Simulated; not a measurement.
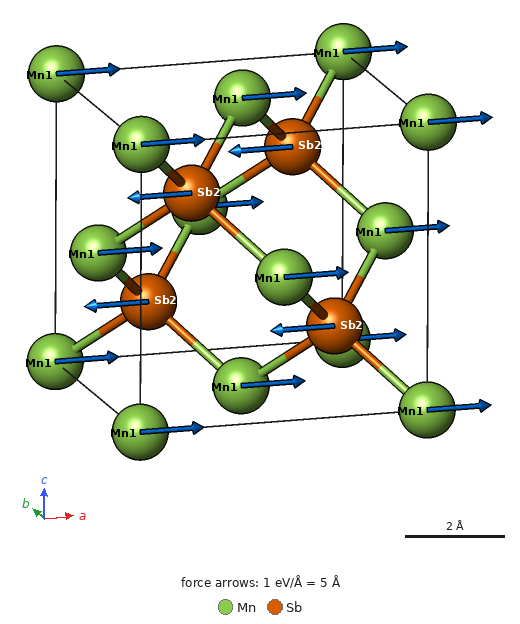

A changed version of a crystal of MnSb (built on the zincblende type), with the computed forces as blue arrows. Besides, the cell is strained by +1.5 % along [0 1 −1], −1.5 % along [0 1 1], none along the third axis (volume 0.0 %). Style: ball-and-stick. Shown: the conventional cell (4 times the calculation's cell), slightly off an axis. Lengths and directions refer to the drawn axes.

These are results of DFT PBEsol, scalar-relativistic, plane waves, PAW, not measurements. Settings: plane-wave cutoff 420 eV; k-point mesh 10 × 10 × 10; occupations gaussian; smearing width 0.05 eV; collinear spin.

Question: Describe the distortion and the response.

Answer: The atoms keep their fractional coordinates. No relaxation follows. The energy rises by 3.0 meV per atom. Pressure: 0.0 GPa before, 0.0 GPa after. The principal stresses (compression positive) are 1.2 GPa along [0 1 1], 0.1 GPa along a, −1.2 GPa along [0 1 −1]. The largest forces, 0.27 eV/Å, act on Mn1 and Sb2; on Sb2 it points along −a. The absolute magnetisation per cell goes from 4.38 to 4.37 μB (net moment 4.00 and 4.00 μB). Among the bonded contacts that change: Mn–Sb 2.629 → 2.603 to 2.655 Å. The space group (tolerance 0.01 Å) goes from F-43m (No. 216) to Imm2 (No. 44).

Of two timed runs behind this (PBEsol single point; inputs of 2 atoms), the shorter needed 8.5 s of wall time and the longer 33 s, on 4 threads (processor not recorded). Launch command: `dft run input.yaml --threads 4 --pin off --max-ram 4096MiB --backend cpu --events-out ev --progress --plain --runs-dir out`. The program was a development build.
